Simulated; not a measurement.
# Bi₂Te₃: geometry relaxation (part 2 of 2)

Continued. System: Bi₂Te₃ (5 atoms in the cell). Method: DFT PBE+D3(BJ), scalar-relativistic, plane waves, PAW, no spin polarisation; cutoff 420 eV, 9×9×9 k-mesh, Gaussian smearing of 0.02 eV. The structure was built on a prototype by a generator; it need not be a known phase.

Geometry of the input (Å; fractional positions):
```
2.1920  1.2655  10.1753
-2.1920  1.2655  10.1753
0.0000  -2.5311  10.1753
Bi 0.3990  0.3990  0.3990
Bi 0.6010  0.6010  0.6010
Te 0.0000  0.0000  0.0000
Te 0.2080  0.2080  0.2080
Te 0.7920  0.7920  0.7920
```

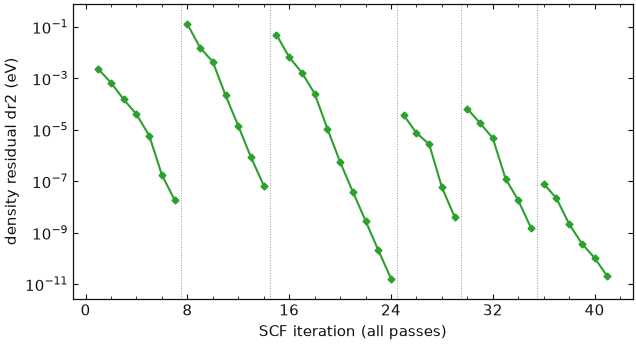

**Figure 1.** Convergence of the self-consistent field: density residual dr2 against the SCF iteration. The dotted lines part the SCF passes of the relaxation: geometry steps, rejected trials and re-solves on a re-selected basis. The 6 passes take 5 to 10 iterations each, 41 in all.

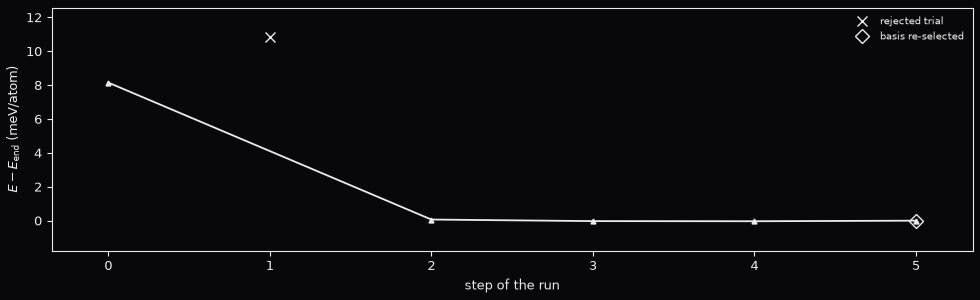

**Figure 2.** Progress of the relaxation, step by step (the first geometry is step 0 here and step 1 in the log).

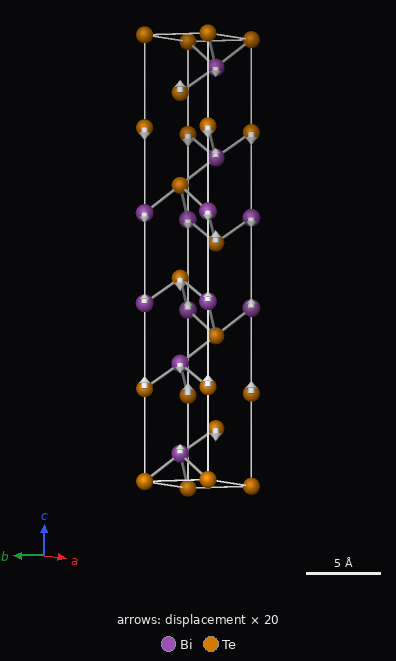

**Figure 3.** The starting structure with the displacements (without the part carried along by the change of the cell) as white arrows, magnified 20 times (ball-and-stick view of the cell 3 times as large as that of the calculation, set on its symmetry axes, seen at an oblique angle). The largest moves relative to the cell, 0.044 Å, are those of Te4 and Te5. By element the largest moves are Te 0.044 Å, Bi 0.034 Å. The drawn cell changes as follows: a = b 4.384 → 4.388 Å (+0.1 %), c 30.526 → 30.305 Å (−0.7 %); the volume changes by −0.6 %. Among the contacts that change: Bi1–Te5 3.118 → 3.068 Å, Bi1–Te3 3.229 → 3.242 Å. The space group stays R-3m (No. 166). The energy falls by 8.2 meV per atom in 4 geometry steps. Largest force component: 0.49 eV/Å at the start, 0.0039 eV/Å at the end. Pressure: −0.93 GPa at the start and −0.02 GPa at the end. The line search rejected the trial step at point 1 (counted from 0) and went back. A last SCF at the same geometry on a re-selected plane-wave basis shifts the energy by +0.0 meV per atom. (Atoms are counted from 1 in the order of the input.)

```
basis re-selected at this cell: Δ(F+E_penalty+E_count) = +1.671e-4 eV, ΔP = +0.000 GPa vs the last step (what re-selecting the basis moved, of the pressure what is left beyond the Pulay correction that the steps carried, after the strain that the cell walked since its last selection, with what the two solves' SCF thresholds leave and, on support functions, any second-order correction that the steps lacked; it is no measure of the basis error at this ecutwfc). This SCF's stress stands 2.07e-2 GPa from its target on what of the cell is left free (relax.cell.stress_tol is 5.00e-2 GPa) and its largest allowed force component is 3.87e-3 eV/Å (relax.f_tol is 5.00e-3 eV/Å): within both
SCF converged after 6 iterations
Free energy (F): -45736.349358 eV
Harris-Foulkes:  -45736.349358 eV  (|F-HF|=4.37e-11)
Internal energy: -45736.349358 eV  (E = F + TS)
E sigma→0 (E₀):  -45736.349358 eV
Fermi energy:    9.533549 eV
--- Per-component energies (eV) ---
  E_band       = -985.383497
  E_kinetic    = 1144.785259
  E_local      = -6839.875865  (includes V_loc(G=0)·N_el)
  E_nonlocal   = 191.581482
  E_hartree    = 3415.833823
  E_xc         = -676.750321
  E_vxc        = -602.256476  (∫ρ·V_xc dr)
  E_paw        = -35312.395149  (= ΣΔE_a)
  E_vpaw       = -1711.284127  (= ΣTr[D̂ρ^β])
  E_aug_tail   = -0.001459  (compensation charges beyond the density's cutoff)
  E_ewald      = -7657.275642
  E_disp       = -2.251486  (pairwise vdW)
  E_smearing   = -0.000000  (= −TS)
  E_closure    = 0.000000  (closes the sum)
  Σ components = -45736.349358   (vs F -45736.349358, Δ=0.00e0)
--- Forces (eV/Å), atoms counted from 1 ---
  atom   1  Bi     0.00000000     0.00000000    -0.00118414
  atom   2  Bi    -0.00000000    -0.00000000     0.00118414
  atom   3  Te    -0.00000000    -0.00000000     0.00000000
  atom   4  Te     0.00000000     0.00000000    -0.00386954
  atom   5  Te    -0.00000000    -0.00000000     0.00386954
  max |Σ_I F_I| component: 8.67e-19 eV/Å
--- Stress (GPa, compression-positive) ---
       -0.020743       0.000000      -0.000000
        0.000000      -0.020743      -0.000000
       -0.000000      -0.000000      -0.019763
  P = ⅓ Tr σ = -0.0204 GPa (-0.204 kbar)
--- Band table (eV; the first three rows and the last of 85) ---
  k-point 0: bands = ["-27.3189", "-27.3189", "-27.3129", "-27.3129", "-27.3125", "-27.3104", "-27.3102", "-27.3102", "-27.3096", "-27.3096", "-27.1634", "-27.1573", "-27.1573", "-27.1280", "-27.1280", "-13.8150", "-13.8150", "-13.8132", "-13.8132", "-13.8070", "-13.8057", "-13.8026", "-13.8026", "-13.8011", "-13.8011", "-3.9699", "-3.2289", "-2.0310", "0.5043", "0.9544", "7.0833", "7.3255", "7.6311", "7.6311", "7.6541", "7.6541", "8.5058", "8.5058", "9.4015", "9.6656", "10.0291", "10.0291", "11.3556", "11.5203", "11.5203", "14.2425", "14.7382"]
  k-point 1: bands = ["-27.3188", "-27.3187", "-27.3130", "-27.3127", "-27.3123", "-27.3108", "-27.3103", "-27.3103", "-27.3094", "-27.3093", "-27.1633", "-27.1573", "-27.1573", "-27.1280", "-27.1278", "-13.8161", "-13.8141", "-13.8138", "-13.8120", "-13.8062", "-13.8050", "-13.8031", "-13.8025", "-13.8016", "-13.8008", "-3.8611", "-3.1369", "-1.9537", "0.4053", "0.8602", "6.4460", "6.5987", "7.1656", "7.4255", "7.8559", "8.0219", "8.2353", "8.5169", "8.5898", "10.4521", "10.5640", "10.8453", "11.2141", "11.4234", "11.6469", "13.9284", "14.3405"]
  k-point 2: bands = ["-27.3187", "-27.3183", "-27.3132", "-27.3122", "-27.3118", "-27.3115", "-27.3105", "-27.3103", "-27.3092", "-27.3091", "-27.1631", "-27.1575", "-27.1573", "-27.1279", "-27.1275", "-13.8193", "-13.8170", "-13.8115", "-13.8095", "-13.8060", "-13.8037", "-13.8030", "-13.8012", "-13.8011", "-13.7997", "-3.5398", "-2.8759", "-1.7381", "0.0500", "0.5878", "5.6812", "5.8747", "6.3489", "6.7150", "7.2896", "7.5520", "8.3669", "8.5305", "8.8807", "10.4452", "10.7936", "10.9281", "11.7260", "11.7478", "12.9485", "13.2262", "14.6285"]
  k-point 84: bands = ["-27.3188", "-27.3187", "-27.3130", "-27.3127", "-27.3123", "-27.3108", "-27.3103", "-27.3103", "-27.3094", "-27.3093", "-27.1633", "-27.1573", "-27.1573", "-27.1280", "-27.1278", "-13.8161", "-13.8141", "-13.8138", "-13.8120", "-13.8061", "-13.8050", "-13.8031", "-13.8025", "-13.8016", "-13.8008", "-3.7130", "-3.4499", "-1.4718", "-0.3832", "1.3748", "6.4468", "6.6652", "7.3448", "7.4222", "7.4474", "7.5510", "8.5686", "8.6148", "9.1211", "10.0380", "10.3407", "10.5062", "11.4691", "11.5261", "11.9687", "14.1650", "14.5049"]
--- Relaxed structure (5 steps of the walk, 4 accepted, 1 SCFs on fresh bases) ---
  F+E_penalty+E_count = -45736.34935782 eV   max|allowed force component| = 3.870e-3 eV/Å   (the final SCF, on the basis selected at the relaxed cell)
  cell:  # Å, volume = 168.4242 Å³
    - [2.1938845190383858, 1.2666398176212188, 10.10151018945913]
    - [-2.1938845190383858, 1.2666398176212188, 10.10151018945913]
    - [-2.4678386418710867e-34, -2.5332796352920735, 10.101510189452906]
  atoms:
    - { symbol: Bi, position: [0.4001101500617988, 0.4001101500617988, 0.4001101500617987] }
    - { symbol: Bi, position: [0.5998898499382015, 0.5998898499382015, 0.5998898499382015] }
    - { symbol: Te, position: [-2.2162893473238727e-19, -2.2162893473238736e-19, -2.216289347295053e-19] }
    - { symbol: Te, position: [0.2094355350503286, 0.2094355350503286, 0.2094355350503286] }
    - { symbol: Te, position: [0.7905644649496716, 0.7905644649496716, 0.7905644649496715] }
```

### Trajectory as extended XYZ (Å, eV, eV/Å), 6 frames, from step=1 to step=6
```
5
Lattice="2.1920 1.2655 10.1753 -2.1920 1.2655 10.1753 0.0000 -2.5311 10.1753" Properties=species:S:1:pos:R:3:forces:R:3 step=1 energy=-45736.30860 pressure_GPa=-0.93
Bi    0.0000    0.0000   12.1798    0.0000   0.0000   0.4872
Bi    0.0000    0.0000   18.3461    0.0000   0.0000  -0.4872
Te    0.0000    0.0000    0.0000    0.0000   0.0000   0.0000
Te    0.0000    0.0000    6.3494    0.0000   0.0000   0.4414
Te    0.0000    0.0000   24.1765    0.0000   0.0000  -0.4414
5
Lattice="2.1898 1.2643 9.9774 -2.1898 1.2643 9.9774 0.0000 -2.5286 9.9774" Properties=species:S:1:pos:R:3:forces:R:3 step=2 energy=-45736.29514 pressure_GPa=1.32 accepted=F
Bi    0.0000    0.0000   12.0415    0.0000   0.0000  -0.6361
Bi    0.0000    0.0000   17.8908    0.0000   0.0000   0.6361
Te    0.0000    0.0000    0.0000    0.0000   0.0000   0.0000
Te    0.0000    0.0000    6.2727    0.0000   0.0000  -0.4772
Te    0.0000    0.0000   23.6597    0.0000   0.0000   0.4772
5
Lattice="2.1989 1.2695 10.0518 -2.1989 1.2695 10.0518 0.0000 -2.5390 10.0518" Properties=species:S:1:pos:R:3:forces:R:3 step=3 energy=-45736.34903 pressure_GPa=-0.08
Bi    0.0000    0.0000   12.0697    0.0000   0.0000   0.0087
Bi    0.0000    0.0000   18.0856    0.0000   0.0000  -0.0087
Te    0.0000    0.0000    0.0000    0.0000   0.0000   0.0000
Te    0.0000    0.0000    6.3057    0.0000   0.0000   0.0176
Te    0.0000    0.0000   23.8496    0.0000   0.0000  -0.0176
5
Lattice="2.1951 1.2673 10.0738 -2.1951 1.2673 10.0738 0.0000 -2.5346 10.0738" Properties=species:S:1:pos:R:3:forces:R:3 step=4 energy=-45736.34949 pressure_GPa=0.00
Bi    0.0000    0.0000   12.0958    0.0000   0.0000  -0.0026
Bi    0.0000    0.0000   18.1255    0.0000   0.0000   0.0026
Te    0.0000    0.0000    0.0000    0.0000   0.0000   0.0000
Te    0.0000    0.0000    6.3218    0.0000   0.0000   0.0060
Te    0.0000    0.0000   23.8995    0.0000   0.0000  -0.0060
5
Lattice="2.1939 1.2666 10.1015 -2.1939 1.2666 10.1015 0.0000 -2.5333 10.1015" Properties=species:S:1:pos:R:3:forces:R:3 step=5 energy=-45736.34952 pressure_GPa=-0.02
Bi    0.0000    0.0000   12.1251    0.0000   0.0000  -0.0012
Bi    0.0000    0.0000   18.1794    0.0000   0.0000   0.0012
Te    0.0000    0.0000    0.0000    0.0000   0.0000   0.0000
Te    0.0000    0.0000    6.3468    0.0000   0.0000  -0.0039
Te    0.0000    0.0000   23.9577    0.0000   0.0000   0.0039
5
Lattice="2.1939 1.2666 10.1015 -2.1939 1.2666 10.1015 0.0000 -2.5333 10.1015" Properties=species:S:1:pos:R:3:forces:R:3 step=6 energy=-45736.34936 pressure_GPa=-0.02
Bi    0.0000    0.0000   12.1251    0.0000   0.0000  -0.0012
Bi    0.0000    0.0000   18.1794    0.0000   0.0000   0.0012
Te    0.0000    0.0000    0.0000    0.0000   0.0000   0.0000
Te    0.0000    0.0000    6.3468    0.0000   0.0000  -0.0039
Te    0.0000    0.0000   23.9577    0.0000   0.0000   0.0039
```

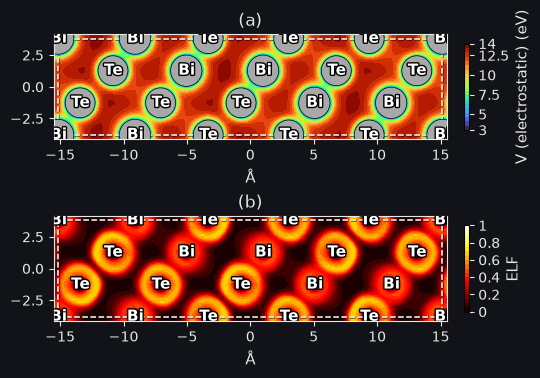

**Figure 4.** (a) electrostatic potential (local pseudopotential plus Hartree) felt by an electron; (b) ELF on the (110) plane of the conventional cell. Grey discs, where drawn, cover atomic cores. Bi–Te (3.07 Å): the ELF peaks at about 0.65 in the valence shell of Te, 1.3 Å from its nucleus, and drops to about 0.35 between the two atoms. Bi–Te (3.24 Å): the ELF peaks at about 0.65 in the valence shell of Te, 1.3 Å from its nucleus, and drops to about 0.30 between the two atoms. The strong features right at Bi lie inside the PAW spheres (semicore, d or f shells) and say nothing about bonding. Outside the cores the potential energy rises away from the atoms and is highest about 2.8 Å from the nearest atoms; outside the discs it spans about 10 eV, and its zero is arbitrary. The fields are those of the smooth PAW valence density.

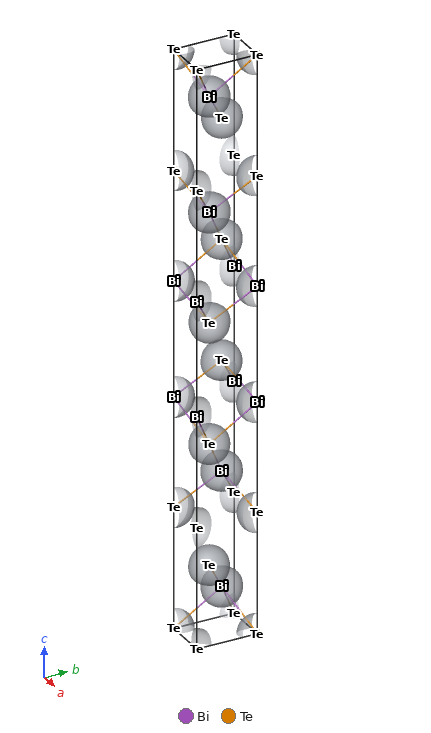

**Figure 5.** Isosurface of the valence pseudo-density at 0.5 e/Å³ (grey), seen slightly off an axis. Sticks mark near contacts. The outline is the cell set on symmetry axes. At this value the density breaks into separate islands; it holds about 75 % of the electrons treated as valence (semicore included). It is pinched off along the Bi–Te (3.07 Å) and Bi–Te (3.24 Å) contacts. On the grid the lowest density along these lines, outside the cores, is 0.29 e/Å³ (Bi–Te, 3.07 Å) and 0.21 e/Å³ (Bi–Te, 3.24 Å).

A run of the PBE+D3(BJ) cell relaxation behind this (5 atoms in its input) took 56 s of wall time on 8 threads of Arm Neoverse V1, with a peak memory of 0.95 GiB. Launch command: `dft run input.yaml --threads 8 --pin off --max-ram 15360MiB --backend cpu --events-out ev --progress --plain --runs-dir out`. The host was shared, and the program was a development build.
